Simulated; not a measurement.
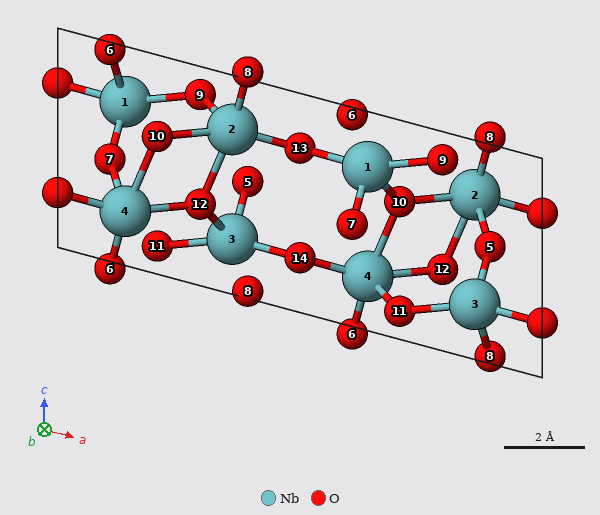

Fig. 1: The structure as given in the input (ball-and-stick view of the cell 2 times as large as that of the calculation, set on its symmetry axes, along the b axis; atoms are numbered from 1 in the order of the input). Near neighbours in the crystal (not all of them lie inside the picture): Nb has 6 O at 1.78 to 2.19 Å; O has 2 Nb at 1.78 to 2.04 Å; O has 3 Nb at 1.92 to 2.19 Å.

**Geometry relaxation, with input and output: Nb2O5 (part 1 of 3)**

The run: geometry relaxation of Nb2O5 (C2/c, 14 atoms in the cell). Method and program: DFT, PBE, plane-wave PAW, default files, scalar-relativistic, frozen cores, no spin polarisation.

Its volume is 0.96 times that of the source entry. It belongs to a series of runs on one base structure; here: volume scaled by 0.96, ions relaxed. Figures and captions count atoms from 1; the log counts them from 0 in places.

Output
```
Warning: output.stress: scf.convergence.dr2_threshold = 1e-7 eV (the SCF's general default) is looser than the 1.4e-9 eV advised for a printed stress (1e-10 eV for each atom of the cell: 14). What an SCF threshold leaves in a stress goes as its square root, and in the free energy as the threshold itself, and one threshold admits the most on a small cell: of the crystals measured, under no hybrid functional and no lock of the moments, on runs that ended without the residual-converged pass, on stresses that held no estimate of that error, the worst erred by over 100 MPa in a component at 1e-7 eV an atom and by under 5 at 1e-10. Every solve of this run answers to scf.convergence.dr2_threshold, and the tensor of one is reported: a single SCF on the reported geometry and on this run's grids (its basis.xc_grid and basis.ecutrho_ratio typed), with scf.convergence.dr2_threshold at 1.4e-9 eV or tighter, prints it and tightens no other solve. Else set scf.convergence.dr2_threshold to 1.4e-9 eV or tighter. The threshold is an SCF's pass mark: one that does not reach it within its budget of iterations ends unconverged, or closes short of it on a stop that the run arms, and scf.convergence.dr2_threshold's page says what that costs each kind of run
Nb: output.efg is read without spin–orbit coupling, which moves field gradients at and beside such atoms by some per cent and up to a factor of two; PAW files take it under magnetization.noncollinear and magnetization.spin_orbit
Engine: dft, x86_64-unknown-linux-gnu
Pseudopotentials: kind: paw
Pseudopotential: Nb, paw, valence charge 13, recommended cutoff 420 eV (normal), Nb.paw
Pseudopotential: O, paw, valence charge 6, recommended cutoff 420 eV (normal), O.paw
Functional definition: PBE
  parameter kappa = 0.804
  parameter beta = 0.06672455060314922
  exchange = pbe_x(kappa = kappa, mu = beta*pi^2/3)
  correlation = pbe_c(beta = beta)
Crystal: 14 atoms, lattice volume = 160.106 Å³
Basis set: ecut = 420 eV, 3113 PW (Γ), exchange–correlation on 90×90×80 points (8 copies of the dense FFT grid, shifted against one another)
Bands: 70, of which v1, the nominal top of the filled ones, is band 56 counted from 1 (55 counted from 0)
Symmetry: 4 space group operations
Space group: C2/c (ITA 15), of the structure as read, at distance tolerance 5.4e-5 Å
k-points: 39 of 125
Non-local potential: Nb, projectors of the file, l = 0: 3, l = 1: 2, l = 2: 2, l = 3: 1
Non-local potential: O, projectors of the file, l = 0: 2, l = 1: 2, l = 2: 1
PAW form: soft (Blöchl's): semilocal exchange-correlation on the pseudo side does not see the compensation charge
PAW one-centre angular grid: Nb, 590 points (default); XC on 64 Gauss nodes
PAW one-centre angular grid: O, 110 points (default); XC on 64 Gauss nodes
Initial density: superposition of atomic densities (neutral atoms: chi_scale 0, normalization atom), corrected by the library's trained network
Initial wavefunctions: pseudopotential atomic-orbital guess
Functional: x = pbe(κ = 0.804, μ = 0.2195149727645171), c = pbe(β = 0.06672455060314922)
SCF iter   1: F=—  HF=-23895.314597 eV  |F-HF|=—  |Δ(HF+E_count)|=         —  Δρ=5.35e-3  dr2=3.71e-2  ethr=1.77e-3  ⟨swp⟩=6.1  Hψ=10118  notcnv=0  defer=80
preconditioner: auto → Resta (q_TF=auto, 2.571 Å⁻¹)  ε∞=6.7  [insulator: Δε(μ)=2.843 eV  Ē_g=10.974 eV  σ=0.020 eV  W_gap=1.00  n_scr=40 (ndim 8)  ℏωp=26.2 eV  f_vac=0.033  D(μ)=0.00/eV (n_scr^D=0)  ε∞_Penn≈6.7]
SCF iter   2: F=—  HF=-23895.312472 eV  |F-HF|=—  |Δ(HF+E_count)|=   2.12e-3  Δρ=2.74e-3  dr2=5.47e-3  ethr=3.31e-5  ⟨swp⟩=2.0  Hψ=4655  notcnv=0  defer=304
SCF iter   3: F=—  HF=-23895.312472 eV  |F-HF|=—  |Δ(HF+E_count)|=   2.20e-7  Δρ=1.32e-3  dr2=1.40e-3  ethr=4.88e-6  ⟨swp⟩=2.0  Hψ=3884  notcnv=0  defer=304
SCF iter   4: F=—  HF=-23895.312858 eV  |F-HF|=—  |Δ(HF+E_count)|=   3.85e-4  Δρ=5.09e-4  dr2=2.98e-4  ethr=1.25e-6  ⟨swp⟩=2.5  Hψ=4014  notcnv=0  defer=304
SCF iter   5: F=—  HF=-23895.312898 eV  |F-HF|=—  |Δ(HF+E_count)|=   4.05e-5  Δρ=1.39e-4  dr2=3.70e-5  ethr=2.66e-7  ⟨swp⟩=2.0  Hψ=3580  notcnv=0  defer=304
SCF iter   6: F=-23895.312903 eV  HF=-23895.312902 eV  |F-HF|=9.27e-7  |Δ(HF+E_count)|=   4.26e-6  Δρ=3.70e-5  dr2=2.77e-6  ethr=8.93e-9  ⟨swp⟩=10.0  Hψ=20337  notcnv=0
SCF 1 converged in 6 iterations: F = -23895.312903 eV  dr2 = 2.77e-6
  Residual-converged pass: ⟨swp⟩=1.0  Hψ=2887  notcnv=0  max |occ|·‖R‖ = 7.1e-9 eV (tolerance 1.0e-8 eV)  dr2=2.77e-6  dr2_onsite=3.60e-8  max |Δocc| = 0.0e0
  greatest PAW one-centre occupation: 0.999 electrons in one spin orbital (limit 2), on the Nb atom at site 3 (counted from 0), in its partial waves of l = 0
relax step   1: F+E_penalty+E_count = -23895.31290329 eV  Δ(F+E_penalty+E_count) = +0.000e0 eV  max|allowed force component| = 6.114e-1 eV/Å  Δτ_max = 0.0000 Å  (6 SCF iters, dr2 threshold 1.00e-5 eV, accepted)
Initial density: handed on by an earlier stage of this run
Initial wavefunctions: those handed on with the density
iter 1 solved again at ethr=3.88e-5 eV; its pass at ethr=3.10e-3 eV (dr2=4.35e-2 eV) is discarded
SCF iter   1: F=—  HF=-23895.417648 eV  |F-HF|=—  |Δ(HF+E_count)|=         —  Δρ=6.79e-3  dr2=4.57e-2  ethr=3.88e-5  ⟨swp⟩=2.1  Hψ=9306  notcnv=0  defer=302
preconditioner: auto → Resta (q_TF=auto, 2.571 Å⁻¹)  ε∞=6.8  [insulator: Δε(μ)=2.917 eV  Ē_g=10.883 eV  σ=0.020 eV  W_gap=1.00  n_scr=40 (ndim 8)  ℏωp=26.2 eV  f_vac=0.027  D(μ)=0.00/eV (n_scr^D=0)  ε∞_Penn≈6.8]
SCF iter   2: F=—  HF=-23895.411729 eV  |F-HF|=—  |Δ(HF+E_count)|=   5.92e-3  Δρ=3.71e-3  dr2=1.23e-2  ethr=3.88e-5  ⟨swp⟩=2.1  Hψ=3642  notcnv=0  defer=302
SCF iter   3: F=—  HF=-23895.411122 eV  |F-HF|=—  |Δ(HF+E_count)|=   6.08e-4  Δρ=2.15e-3  dr2=7.14e-3  ethr=1.10e-5  ⟨swp⟩=2.0  Hψ=4109  notcnv=0  defer=302
SCF iter   4: F=—  HF=-23895.409971 eV  |F-HF|=—  |Δ(HF+E_count)|=   1.15e-3  Δρ=3.61e-4  dr2=1.63e-4  ethr=6.38e-6  ⟨swp⟩=2.0  Hψ=3749  notcnv=0  defer=302
SCF iter   5: F=—  HF=-23895.410005 eV  |F-HF|=—  |Δ(HF+E_count)|=   3.47e-5  Δρ=1.81e-4  dr2=4.74e-5  ethr=1.46e-7  ⟨swp⟩=2.0  Hψ=4011  notcnv=0  defer=302
SCF iter   6: F=-23895.410003 eV  HF=-23895.410002 eV  |F-HF|=1.08e-6  |Δ(HF+E_count)|=   3.09e-6  Δρ=6.23e-5  dr2=6.18e-6  ethr=2.09e-8  ⟨swp⟩=10.0  Hψ=22726  notcnv=0
SCF 2 converged in 6 iterations: F = -23895.410003 eV  dr2 = 6.18e-6
relax step   2: F+E_penalty+E_count = -23895.41000325 eV  Δ(F+E_penalty+E_count) = -9.710e-2 eV  max|allowed force component| = 1.782e-1 eV/Å  Δτ_max = 0.0650 Å  (6 SCF iters, dr2 threshold 2.34e-5 eV, accepted)
SCF iter   1: F=—  HF=-23895.416880 eV  |F-HF|=—  |Δ(HF+E_count)|=         —  Δρ=1.11e-3  dr2=1.44e-3  ethr=1.31e-5  ⟨swp⟩=3.0  Hψ=5382  notcnv=0  defer=295
preconditioner: auto → Resta (q_TF=auto, 2.571 Å⁻¹)  ε∞=6.9  [insulator: Δε(μ)=2.903 eV  Ē_g=10.841 eV  σ=0.020 eV  W_gap=1.00  n_scr=40 (ndim 8)  ℏωp=26.2 eV  f_vac=0.026  D(μ)=0.00/eV (n_scr^D=0)  ε∞_Penn≈6.9]
SCF iter   2: F=—  HF=-23895.416630 eV  |F-HF|=—  |Δ(HF+E_count)|=   2.50e-4  Δρ=6.14e-4  dr2=4.32e-4  ethr=1.29e-6  ⟨swp⟩=1.0  Hψ=3159  notcnv=0  defer=295
SCF iter   3: F=—  HF=-23895.416572 eV  |F-HF|=—  |Δ(HF+E_count)|=   5.76e-5  Δρ=3.91e-4  dr2=2.43e-4  ethr=3.86e-7  ⟨swp⟩=2.0  Hψ=3850  notcnv=0  defer=295
SCF iter   4: F=—  HF=-23895.416531 eV  |F-HF|=—  |Δ(HF+E_count)|=   4.15e-5  Δρ=7.69e-5  dr2=9.48e-6  ethr=2.17e-7  ⟨swp⟩=2.0  Hψ=3641  notcnv=0  defer=295
SCF iter   5: F=-23895.416532 eV  HF=-23895.416532 eV  |F-HF|=4.30e-7  |Δ(HF+E_count)|=   1.17e-6  Δρ=2.62e-5  dr2=1.19e-6  ethr=1.77e-9  ⟨swp⟩=9.0  Hψ=18594  notcnv=0
SCF 3 converged in 5 iterations: F = -23895.416532 eV  dr2 = 1.19e-6
relax step   3: F+E_penalty+E_count = -23895.41653159 eV  Δ(F+E_penalty+E_count) = -6.528e-3 eV  max|allowed force component| = 9.489e-2 eV/Å  Δτ_max = 0.0118 Å  (5 SCF iters, dr2 threshold 1.99e-6 eV, accepted)
SCF iter   1: F=—  HF=-23895.418581 eV  |F-HF|=—  |Δ(HF+E_count)|=         —  Δρ=2.55e-3  dr2=4.16e-3  ethr=2.32e-5  ⟨swp⟩=3.0  Hψ=6002  notcnv=0  defer=295
preconditioner: auto → Resta (q_TF=auto, 2.571 Å⁻¹)  ε∞=6.9  [insulator: Δε(μ)=2.896 eV  Ē_g=10.823 eV  σ=0.020 eV  W_gap=1.00  n_scr=40 (ndim 8)  ℏωp=26.2 eV  f_vac=0.026  D(μ)=0.00/eV (n_scr^D=0)  ε∞_Penn≈6.9]
SCF iter   2: F=—  HF=-23895.418116 eV  |F-HF|=—  |Δ(HF+E_count)|=   4.64e-4  Δρ=1.30e-3  dr2=1.06e-3  ethr=3.72e-6  ⟨swp⟩=1.0  Hψ=3187  notcnv=0  defer=295
SCF iter   3: F=—  HF=-23895.418149 eV  |F-HF|=—  |Δ(HF+E_count)|=   3.29e-5  Δρ=6.24e-4  dr2=4.84e-4  ethr=9.44e-7  ⟨swp⟩=2.0  Hψ=3803  notcnv=0  defer=295
SCF iter   4: F=—  HF=-23895.418074 eV  |F-HF|=—  |Δ(HF+E_count)|=   7.54e-5  Δρ=1.20e-4  dr2=2.50e-5  ethr=4.32e-7  ⟨swp⟩=2.0  Hψ=3724  notcnv=0  defer=295
SCF iter   5: F=—  HF=-23895.418076 eV  |F-HF|=—  |Δ(HF+E_count)|=   2.61e-6  Δρ=2.66e-5  dr2=9.64e-7  ethr=2.23e-8  ⟨swp⟩=2.1  Hψ=4390  notcnv=0  defer=295
SCF iter   6: F=-23895.418076 eV  HF=-23895.418077 eV  |F-HF|=5.85e-7  |Δ(HF+E_count)|=   3.60e-7  Δρ=2.13e-5  dr2=7.29e-7  ethr=6.83e-10  ⟨swp⟩=9.0  Hψ=18064  notcnv=0
SCF 4 converged in 6 iterations: F = -23895.418076 eV  dr2 = 7.29e-7
relax step   4: F+E_penalty+E_count = -23895.41807601 eV  Δ(F+E_penalty+E_count) = -1.544e-3 eV  max|allowed force component| = 1.012e-1 eV/Å  Δτ_max = 0.0161 Å  (6 SCF iters, dr2 threshold 7.65e-7 eV, accepted)
SCF iter   1: F=—  HF=-23895.419399 eV  |F-HF|=—  |Δ(HF+E_count)|=         —  Δρ=1.20e-3  dr2=8.59e-4  ethr=1.24e-5  ⟨swp⟩=2.7  Hψ=5378  notcnv=0  defer=295
preconditioner: auto → Resta (q_TF=auto, 2.571 Å⁻¹)  ε∞=6.9  [insulator: Δε(μ)=2.887 eV  Ē_g=10.820 eV  σ=0.020 eV  W_gap=1.00  n_scr=40 (ndim 8)  ℏωp=26.2 eV  f_vac=0.027  D(μ)=0.00/eV (n_scr^D=0)  ε∞_Penn≈6.9]
SCF iter   2: F=—  HF=-23895.419330 eV  |F-HF|=—  |Δ(HF+E_count)|=   6.88e-5  Δρ=6.28e-4  dr2=2.76e-4  ethr=7.67e-7  ⟨swp⟩=1.0  Hψ=3159  notcnv=0  defer=295
SCF iter   3: F=—  HF=-23895.419338 eV  |F-HF|=—  |Δ(HF+E_count)|=   7.90e-6  Δρ=3.02e-4  dr2=1.14e-4  ethr=2.47e-7  ⟨swp⟩=2.0  Hψ=3678  notcnv=0  defer=295
SCF iter   4: F=—  HF=-23895.419320 eV  |F-HF|=—  |Δ(HF+E_count)|=   1.80e-5  Δρ=5.26e-5  dr2=4.00e-6  ethr=1.02e-7  ⟨swp⟩=2.0  Hψ=3855  notcnv=0  defer=295
SCF iter   5: F=-23895.419320 eV  HF=-23895.419321 eV  |F-HF|=5.75e-7  |Δ(HF+E_count)|=   7.55e-7  Δρ=2.27e-5  dr2=8.79e-7  ethr=2.59e-9  ⟨swp⟩=9.0  Hψ=18432  notcnv=0
SCF 5 converged in 5 iterations: F = -23895.419320 eV  dr2 = 8.79e-7
relax step   5: F+E_penalty+E_count = -23895.41932039 eV  Δ(F+E_penalty+E_count) = -1.244e-3 eV  max|allowed force component| = 2.492e-2 eV/Å  Δτ_max = 0.0066 Å  (5 SCF iters, dr2 threshold 2.90e-6 eV, accepted)
SCF iter   1: F=—  HF=-23895.419381 eV  |F-HF|=—  |Δ(HF+E_count)|=         —  Δρ=2.64e-4  dr2=4.08e-5  ethr=2.58e-7  ⟨swp⟩=2.0  Hψ=5723  notcnv=0  defer=295
preconditioner: auto → Resta (q_TF=auto, 2.571 Å⁻¹)  ε∞=6.9  [insulator: Δε(μ)=2.889 eV  Ē_g=10.821 eV  σ=0.020 eV  W_gap=1.00  n_scr=40 (ndim 8)  ℏωp=26.2 eV  f_vac=0.026  D(μ)=0.00/eV (n_scr^D=0)  ε∞_Penn≈6.9]
SCF iter   2: F=—  HF=-23895.419361 eV  |F-HF|=—  |Δ(HF+E_count)|=   2.00e-5  Δρ=1.29e-4  dr2=1.35e-5  ethr=3.64e-8  ⟨swp⟩=2.6  Hψ=4569  notcnv=0  defer=295
SCF iter   3: F=—  HF=-23895.419361 eV  |F-HF|=—  |Δ(HF+E_count)|=   5.13e-7  Δρ=6.65e-5  dr2=3.82e-6  ethr=1.20e-8  ⟨swp⟩=2.0  Hψ=3310  notcnv=0  defer=295
SCF iter   4: F=—  HF=-23895.419361 eV  |F-HF|=—  |Δ(HF+E_count)|=   2.37e-7  Δρ=1.26e-5  dr2=2.81e-7  ethr=3.41e-9  ⟨swp⟩=2.0  Hψ=3784  notcnv=0  defer=295
SCF iter   5: F=—  HF=-23895.419361 eV  |F-HF|=—  |Δ(HF+E_count)|=   2.34e-8  Δρ=9.66e-6  dr2=1.41e-7  ethr=8.93e-11  ⟨swp⟩=8.0  Hψ=16487  notcnv=0
SCF iter   6: F=-23895.419361 eV  HF=-23895.419361 eV  |F-HF|=2.26e-9  |Δ(HF+E_count)|=   2.03e-8  Δρ=1.85e-6  dr2=4.64e-9  ethr=8.93e-11  ⟨swp⟩=8.0  Hψ=16233  notcnv=0
SCF 6 converged in 6 iterations: F = -23895.419361 eV  dr2 = 4.64e-9
relax step   6: F+E_penalty+E_count = -23895.41936073 eV  Δ(F+E_penalty+E_count) = -4.034e-5 eV  max|allowed force component| = 7.903e-3 eV/Å  Δτ_max = 0.0014 Å  (6 SCF iters, accepted)
```

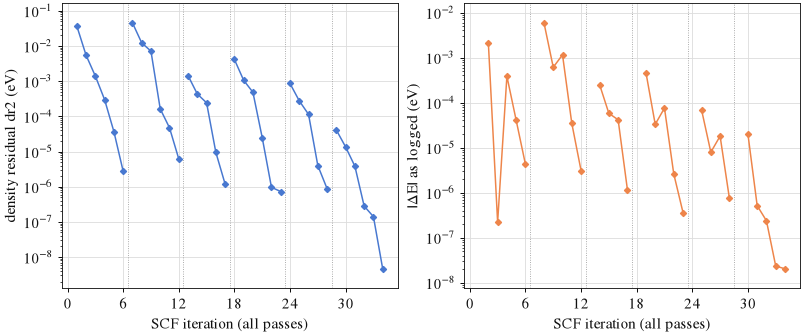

Fig. 2: Convergence of the self-consistent field: density residual dr2 and size of the energy change against the SCF iteration. The dotted lines part the SCF passes of the relaxation: geometry steps, rejected trials and re-solves on a re-selected basis. The 6 passes take 5 to 6 iterations each, 34 in all.

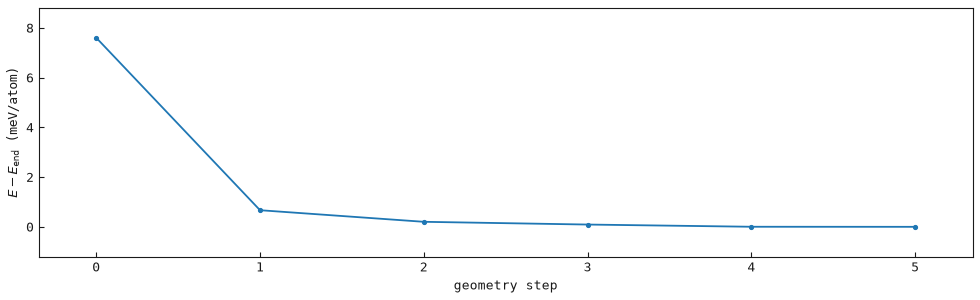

Fig. 3: Progress of the relaxation, step by step (the first geometry is step 0 here and step 1 in the log).

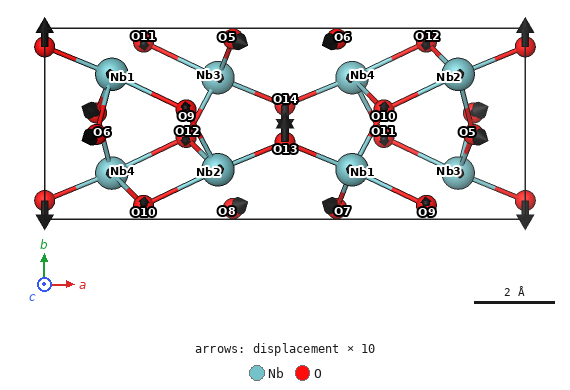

Fig. 4: The starting structure with the displacements as black arrows, magnified 10 times (ball-and-stick view of the cell 2 times as large as that of the calculation, set on its symmetry axes, along the c axis). The largest moves, 0.075 Å, are those of O13 and O14. By element the largest moves are O 0.075 Å, Nb 0.019 Å. The lattice vectors keep their values. Among the contacts that change: Nb1–O7 1.780 → 1.806 Å, Nb1–O13 1.889 → 1.905 Å, Nb1–O10 1.919 → 1.935 Å, Nb1–O11 2.192 → 2.203 Å. Among the angles that change: Nb1–O13–Nb2 136.9° → 132.6°, Nb1–O7–Nb4 152.1° → 150.0°. The space group stays C2/c (No. 15). After 5 geometry steps the energy has fallen by 7.6 meV per atom. The largest force component goes from 0.61 to 0.0079 eV/Å. (Atoms are counted from 1 in the order of the input.)

The run behind this (14 atoms in its input) took 24 s of wall time on 4 threads of Intel Xeon Platinum 8488C (Sapphire Rapids), with a peak memory of 0.86 GiB. Command: `dft run input.yaml --threads 4 --pin off --max-ram 8192MiB --backend cpu --events-out ev --progress --plain --runs-dir out`. The host was shared, so the time is rough. The program was a development build.
